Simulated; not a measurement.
# TiO (rock salt type): equation of state with several potentials

How well do these 2 set-ups agree on the equation of state of TiO (rock salt type)? Each computes the energy at a row of volumes. Set-ups: unnamed code, hard PAW, 700 eV, 14×14×14 mesh; all-electron LAPW, 14×14×14 mesh.

Level of theory: r2SCAN, no spin polarisation. Program: an electronic-structure code (development builds). All values are calculated. Only the values read from the outputs survive; the inputs and commands shown are rebuilt from the list of runs.

## (1) The structure

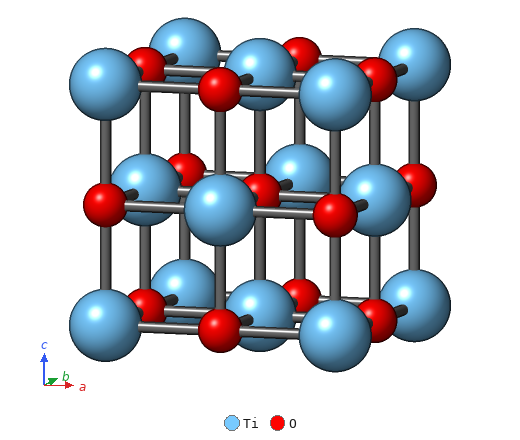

The structure seen slightly off an axis (titanium blue, oxygen red). The conventional cell is the unit drawn.

```
CELL_PARAMETERS angstrom
0.00000 2.10429 2.10429
2.10429 0.00000 2.10429
2.10429 2.10429 0.00000
ATOMIC_POSITIONS crystal
Ti 0.00000 0.00000 0.00000
O 0.50000 0.50000 0.50000
```

## (2) the program, hard PAW, 700 eV, 14×14×14 mesh

The input at 9.318 Å³/atom; the other volumes, 9.02, 9.61, 9.91, 10.20 Å³/atom, scale the cell vectors.

The input, input.yaml:

```yaml
crystal:
  lattice:
    - [0.0, 2.104285533435, 2.104285533435]
    - [2.104285533435, 0.0, 2.104285533435]
    - [2.104285533435, 2.104285533435, 0.0]
  atoms:
    - { symbol: Ti, position: [0, 0, 0] }
    - { symbol: O, position: [0.5, 0.5, 0.5] }
kpoints:
  mp_grid: { grid: [14, 14, 14] }
hamiltonian:
  xc: r2scan
  pseudopotentials:
    kind: paw
    paw:
      O: "pseudopotentials/pbe/paw/dft_paw_generated_hard_1/O.paw"
      Ti: "pseudopotentials/pbe/paw/dft_paw_generated_hard_1/Ti.paw"
scf:
  occupations: { method: fermi_dirac, width: 0.1 }
  convergence: { dr2_threshold: "1e-9 eV" }
  max_iter: 300
output:
  forces: true
  stress: true
basis:
  xc_grid: 2
```

The library behind this input held hard PAW files, and the run resolved its cutoff to 700 eV.

Started as:

```sh
dft run input.yaml --threads 1
```

What the runs gave:

```
volume (Å³/atom)  free energy (eV/cell)  from the lowest (meV/atom)  pressure (GPa)  SCF cycles
           9.024             -3075.3198                       33.90           18.61           9
           9.318             -3075.3700                        8.81            8.98           9
           9.612             -3075.3876                        0.00            0.84          10
           9.906             -3075.3776                        4.98           -6.07           9
          10.201             -3075.3443                       21.65          -11.92          10
```

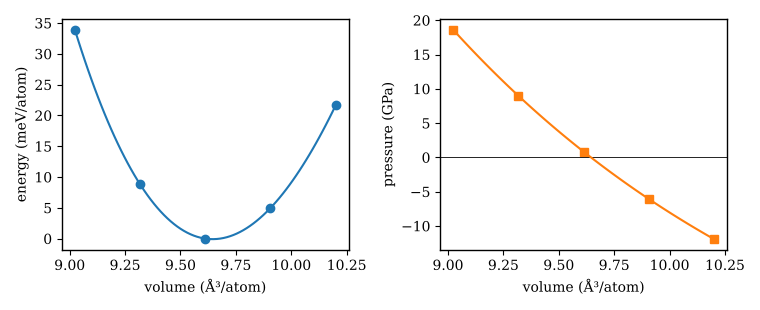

Energy and pressure against volume; lines are the Birch–Murnaghan fit to the energies.

Fit (Birch–Murnaghan, third order): V₀ 9.645 Å³/atom, B₀ 241.0 GPa, B₀′ 4.42.

## (3) the program, all-electron LAPW, 14×14×14 mesh

The input at 9.318 Å³/atom; the other volumes, 9.02, 9.61, 9.91, 10.20 Å³/atom, scale the cell vectors.

Edit input.yaml of step 2 so:

```diff
@@ -13,6 +13,5 @@
   pseudopotentials:
-    kind: paw
-    paw:
-      O: "pseudopotentials/pbe/paw/dft_paw_generated_hard_1/O.paw"
-      Ti: "pseudopotentials/pbe/paw/dft_paw_generated_hard_1/Ti.paw"
+    kind: all_electron
+    nuclear_model: point
+    lapw: { basis_error: "0.25 meV" }
 scf:
@@ -24,3 +23 @@
   stress: true
-basis:
-  xc_grid: 2
```

Started as:

```sh
dft run input.yaml --threads 2
```

Values read from the outputs:

```
volume (Å³/atom)  free energy (eV/cell)  from the lowest (meV/atom)  pressure (GPa)  SCF cycles
           9.024            -25290.0487                       33.32           18.42          13
           9.318            -25290.0982                        8.54            8.83          14
           9.612            -25290.1153                        0.00            0.70          14
           9.906            -25290.1049                        5.21           -6.18          14
          10.201            -25290.0712                       22.07          -12.02          13
```

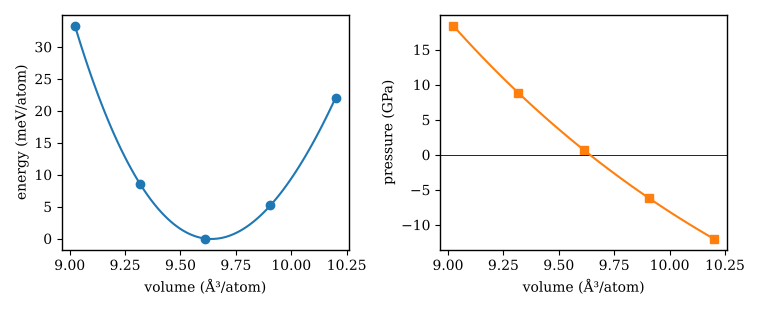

Energy and pressure against volume; lines are the Birch–Murnaghan fit to the energies.

Fit (Birch–Murnaghan, third order): V₀ 9.640 Å³/atom, B₀ 240.8 GPa, B₀′ 4.41.

## (4) The set-ups side by side

| set-up | V₀ (Å³/atom) | B₀ (GPa) | B₀′ | V₀ from the reference (%) |
| --- | --- | --- | --- | --- |
| unnamed code, hard PAW, 700 eV, 14×14×14 mesh | 9.645 | 241.0 | 4.42 | +0.05 |
| unnamed code, all-electron LAPW, 14×14×14 mesh | 9.640 | 240.8 | 4.41 | reference |

What this shows: Against the reference, hard PAW, 700 eV, 14×14×14 mesh is off by +0.05 % in volume. The bulk moduli lie within 0.1 % of it. The functional is one and the same, so what differs is numerical: datasets, cores, basis and, where the labels differ, the mesh. The free energies tabled above have each set-up's own zero; only the curves compare.
